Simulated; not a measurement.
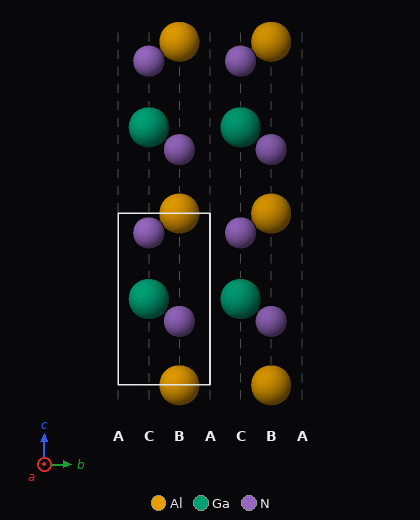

Projection along an edge of the hexagonal mesh, stacking direction c upwards. The dashed lines mark the three columns A (0, 0), B (1/3, 2/3) and C (2/3, 1/3). The sequence starts with the first layer at or above the cell's origin.

AlGaN2. Coordinates: coordinates from a relaxation with the program, DFT, r2SCAN, plane waves, PAW; the starting structure was generated, so it need not be a known form of this composition.

Give the sequence of layers in one repeat, with element and column.

Al(B) – N(B) – Ga(C) – N(C) (four layers in 5.09 Å).

How are the N layers alone stacked?

N layers alone: BC, the hexagonal close-packed type.

Which positions between or in the N layers do the other atoms fill?

Ga: one tetrahedral site; Al: one tetrahedral site in each hexagonal cell.

Run time: the r2SCAN relaxation behind this (4 atoms in its input) needed 48 s of wall time on 2 threads of Arm Neoverse N1. The host was shared, so the time is rough. The program was a development build.
